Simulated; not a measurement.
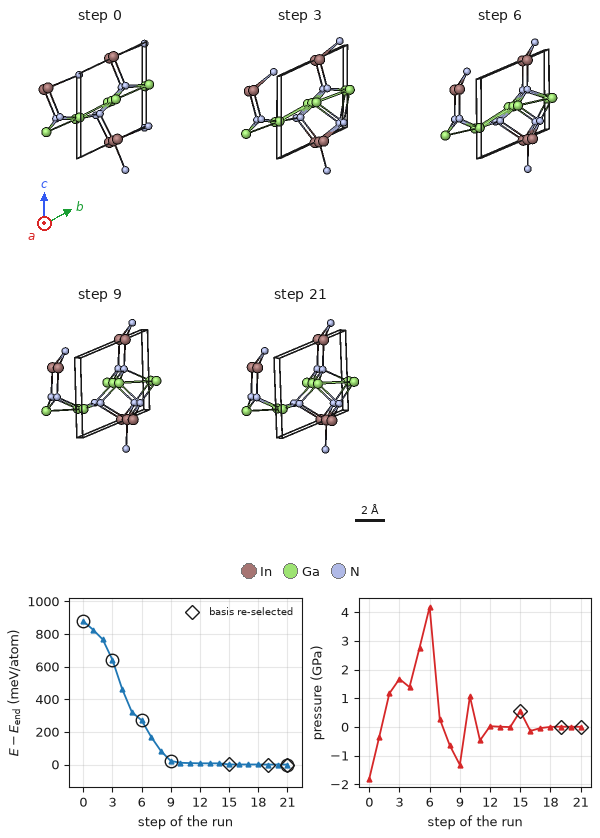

Frames of a relaxation of a crystal of InGa2N3 (built on the CeAl2Cu3-65 type type), marked on the history of the run. A ball-and-stick model of the cell of the calculation, reduced to other axes, seen from a free direction. Lengths and directions refer to the drawn axes.

Case: shaken.

All numbers below come from DFT, PBEsol, plane waves, PAW. Set-up: plane-wave cutoff 420 eV; k-point mesh 4 × 4 × 6; occupations fermi dirac; smearing width 0.05 eV; no spin polarisation; cell and atoms relaxed; force threshold 0.01 eV/Å; at most 120 steps.

**Describe the path.**

After 18 accepted moves (21 points after the start) the energy has fallen by 879 meV per atom. The largest force component goes from 1.8 to 0.0014 eV/Å. The pressure goes from −1.81 to 0.01 GPa. At 3 points the geometry stayed and the basis and grid were re-selected for the new cell (energy shift of 6.6 meV per atom at most each time). An N atom moves most relative to the cell: 1.03 Å along [0 −1 1]. Largest moves by element: N 1.03 Å, Ga 0.95 Å, In 0.85 Å. The drawn cell changes as follows: a 2.952 → 3.217 Å (+9.0 %), b 5.130 → 5.063 Å (−1.3 %), c 5.928 → 5.653 Å (−4.6 %), α 64.4° → 68.8°, β 89.4° → 95.6°, γ 89.8° → 89.5°; the volume changes by +5.4 %. Among the contacts that change: Ga–N 2.188 → 3.534 Å, Ga–N 2.144 → 3.386 Å, Ga–N 2.927 → 1.930 Å, Ga–N 2.987 → 2.093 Å. New near contacts form: Ga–N (2.93 → 1.93 Å), Ga–N (2.99 → 2.09 Å). Bond angles that change, for instance: N–In–N 173.5° → 119.1°, N–Ga–N 173.0° → 121.3°, Ga–N–Ga 145.4° → 100.5°. The space group stays P1 (No. 1). Energy changes below include the shifts from bases selected anew. From step 0 to 3: an N atom moves most (0.56 Å), volume −2.7 %, energy −237 meV per atom. From step 3 to 6: the In atom moves most (0.55 Å), volume +3.6 %, energy −371 meV per atom. From step 6 to 9: a Ga atom moves most (0.61 Å), volume +4.6 %, energy −249 meV per atom. From step 9 to 21: a Ga atom moves most (0.08 Å), energy −22.2 meV per atom.

```csv
step,"E − E(0), meV/atom","largest force component, eV/Å","pressure, GPa","volume, Å³/atom",note
0,0.00,1.8180,-1.81,13.494,
1,-51.64,1.0006,-0.34,13.289,
2,-111.44,1.5593,1.17,13.151,
3,-236.70,2.1841,1.67,13.131,
4,-415.48,1.8569,1.39,13.247,
5,-557.03,1.3052,2.76,13.354,
6,-607.20,1.7849,4.18,13.608,
7,-710.51,1.1438,0.29,14.112,
8,-796.61,1.7470,-0.64,14.213,
9,-856.34,0.9128,-1.32,14.230,
10,-867.66,0.2511,1.07,13.853,
11,-869.71,0.2040,-0.47,14.172,
12,-871.08,0.0759,0.03,14.070,
13,-871.21,0.0220,0.01,14.074,
14,-871.21,0.0031,0.00,14.074,
15,-877.77,0.0108,0.55,14.074,"same geometry, new basis"
16,-878.02,0.0354,-0.14,14.201,
17,-878.08,0.0182,-0.04,14.213,
18,-878.08,0.0030,0.00,14.215,
19,-878.55,0.0030,0.01,14.215,"same geometry, new basis"
20,-878.52,0.0013,0.01,14.228,
21,-878.55,0.0014,0.01,14.228,"same geometry, new basis"
```

Timing: the PBEsol relaxation behind this (6 atoms in its input) took 3 min (wall time) on 2 threads of Arm Neoverse V1, with a peak memory of 0.42 GiB. The command was `dft run input.yaml --threads 2 --pin off --max-ram 2211MiB --backend cpu --events-out ev --progress --plain --runs-dir out`. The host was shared, so the time is rough. The program was a development build.
